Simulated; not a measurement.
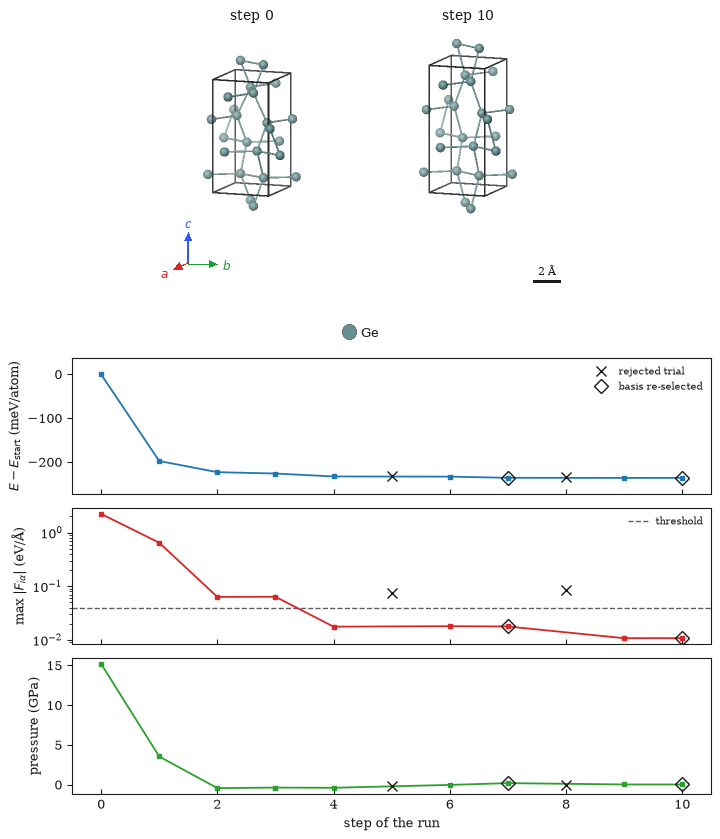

First and last geometry of a relaxation of solid Ge (a generated structure, set up in Ccce) (coarse preliminary run), with the history of the run. The picture is a ball-and-stick view of the cell of the calculation, seen slightly off an axis.

Method: DFT PBE, scalar-relativistic, plane waves, PAW.

Input
```yaml
crystal:
  lattice:
    - [2.97386459, -3.19330991, 0.0]
    - [2.97386459, 3.19330991, 0.0]
    - [0.0, 0.0, 8.5639806]
  atoms:
    - { symbol: Ge, position: [0.25974399, 0.13154399, 0.62123699] }
    - { symbol: Ge, position: [0.36845601, 0.24025601, 0.12123699] }
    - { symbol: Ge, position: [0.74025601, 0.86845601, 0.62123699] }
    - { symbol: Ge, position: [0.75974399, 0.63154399, 0.87876301] }
    - { symbol: Ge, position: [0.63154399, 0.75974399, 0.12123699] }
    - { symbol: Ge, position: [0.24025601, 0.36845601, 0.87876301] }
    - { symbol: Ge, position: [0.86845601, 0.74025601, 0.37876301] }
    - { symbol: Ge, position: [0.13154399, 0.25974399, 0.37876301] }
basis:
  ecutwfc: 420
kpoints:
  mp_grid: { grid: [4, 4, 2] }
hamiltonian:
  xc: pbe
scf:
  occupations: { method: gaussian, width: 0.1 }
  lower_state_search: "off"
output:
  forces: true
  stress: true
  eigenvalues: true
relax:
  adjacent_minimum: "off"
  f_tol: 0.04
  max_steps: 70
  cell: { stress_tol: 0.4 }
```

Run as
```bash
dft run input.yaml --threads 1 --pin off --max-ram 2560MiB --backend cpu --events-out ev --progress --plain --runs-dir out
```

> Read the history and describe the run.

It converged. Over 6 accepted moves (10 points after the start) the energy falls by 236 meV per atom. Largest force component: 2.2 eV/Å at the start, 0.011 eV/Å at the end. The pressure goes from 15.20 to 0.03 GPa. The line search rejected the trial steps at points 5, 8 of the run, counted from 0. At 2 points the geometry stayed and the basis and grid were re-selected for the new cell (energy shift of 2.7 meV per atom at most each time). The largest moves relative to the cell, 0.12 Å, are those of 8 atoms (Ge1, Ge2, Ge3, Ge4 and others). Ge8 goes roughly along [3 1 −1]. The volume changes by +12.4 %, with a = b 4.364 → 4.358 Å (−0.1 %), c 8.564 → 9.642 Å (+12.6 %), γ 94.1° → 93.5°. Some distances before and after: Ge1–Ge8 2.232 → 2.544 Å, Ge1–Ge3 2.467 → 2.598 Å, Ge1–Ge6 2.440 → 2.518 Å, Ge1–Ge3 (another image) 2.461 → 2.530 Å. Bond angles that change, for instance: Ge6–Ge2–Ge8 135.9° → 146.3°, Ge5–Ge2–Ge5 124.6° → 116.4°, Ge5–Ge2–Ge6 110.7° → 105.5°. The space group stays Ccce (No. 68).

| step | E − E(0), meV/atom | largest force component, eV/Å | pressure, GPa | volume, Å³/atom | note |
| --- | --- | --- | --- | --- | --- |
| 0 | 0.00 | 2.2355 | 15.20 | 20.332 |  |
| 1 | -197.64 | 0.6489 | 3.55 | 22.873 |  |
| 2 | -223.11 | 0.0633 | -0.42 | 24.150 |  |
| 3 | -226.20 | 0.0638 | -0.36 | 23.905 |  |
| 4 | -232.88 | 0.0176 | -0.38 | 23.099 |  |
| 5 | -231.63 | 0.0749 | -0.13 | 22.563 | rejected |
| 6 | -233.26 | 0.0180 | -0.02 | 22.875 |  |
| 7 | -235.94 | 0.0178 | 0.20 | 22.875 | same geometry, new basis |
| 8 | -234.35 | 0.0850 | -0.04 | 22.804 | rejected |
| 9 | -236.18 | 0.0108 | 0.03 | 22.848 |  |
| 10 | -236.17 | 0.0108 | 0.03 | 22.848 | same geometry, new basis |

Timing: the PBE cell relaxation behind this (8 atoms in its input) needed 1.9 min of wall time on one thread of Arm Neoverse V1, with a peak memory of 0.47 GiB. The host was shared, and the program was a development build.
